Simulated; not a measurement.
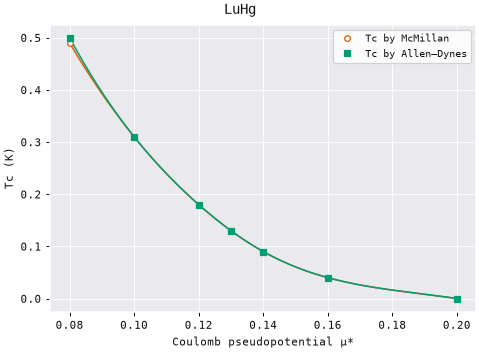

Caption: Tc by McMillan and Tc by Allen–Dynes against Coulomb pseudopotential μ* for LuHg, space group Pm-3m (No. 221) (cell built by us, not taken from a database).

The Tc by McMillan falls from 0.49 K at Coulomb pseudopotential μ* 0.08 to 0.00 K at 0.20. The Tc by Allen–Dynes falls from 0.50 K at Coulomb pseudopotential μ* 0.08 to 0.00 K at 0.20. The electron-phonon coupling λ is 0.39. The logarithmic mean phonon energy is 7.34 meV. The density of states at the Fermi level, per spin, is 0.621 1/eV/cell.

Calculation: plane-wave density functional theory, PAW datasets, Methfessel-Paxton smearing 0.2 eV: electron-phonon coupling from a displaced supercell and closed forms of the transition temperature against the Coulomb pseudopotential; spin fluctuations left out. Level: PBE, no spin polarisation.

```json
{"setting": "PAW set", "value": "soft_2"}
{"setting": "wave cutoff", "value": "420 eV"}
{"setting": "k mesh", "value": "10×10×10"}
{"setting": "supercell", "value": "(2, 2, 2)"}
{"setting": "fine mesh", "value": "20×20×20"}
```

Cell as given: a = 3.655 Å, b = 3.655 Å, c = 3.655 Å, α = 90.00°, β = 90.00°, γ = 90.00°; 2 atoms.

Keep in mind: no spin-orbit coupling, which matters for these elements; not converged in the fine mesh; small supercell, couplings not converged in it.

Input file:
```
crystal:
  lattice:
    - [3.654801175, 0.0, 0.0]
    - [0.0, 3.654801175, 0.0]
    - [0.0, 0.0, 3.654801175]
  atoms:
    - { symbol: Lu, position: [0.0, 0.0, 0.0] }
    - { symbol: Hg, position: [0.5, 0.5, 0.5] }
basis:
  ecutwfc: 420
  ecutrho_ratio: 4
kpoints:
  mp_grid: { grid: [10, 10, 10] }
hamiltonian:
  xc: pbe
scf:
  occupations: { method: methfessel_paxton, width: 0.2 }
output: {}
phonons:
  supercell: [2, 2, 2]
  qpath:
    path:
      - [[0.0, 0.0, 0.0], [0.0, 0.5, 0.0], [0.5, 0.5, 0.0], [0.0, 0.0, 0.0], [0.5, 0.5, 0.5], [0.0, 0.5, 0.0]]
      - [[0.5, 0.5, 0.5], [0.5, 0.5, 0.0]]
    npoints: 6
  electrical_resistivity: { mesh: [20, 20, 20], temperatures: [50, 100, 200, 300, 500] }
  superconductivity: { mesh: [20, 20, 20], eliashberg_equations: false }
```

Command:
```bash
dft run input.yaml --threads 8 --pin off --max-ram 15360MiB --backend cpu --events-out ev --progress --plain --runs-dir out
```

Time and hardware: the PBE phonon run behind this took 1.7 min of wall time on 8 threads of Arm Neoverse V2, with a peak memory of 3.7 GiB. The host was shared, and the program was a development build.
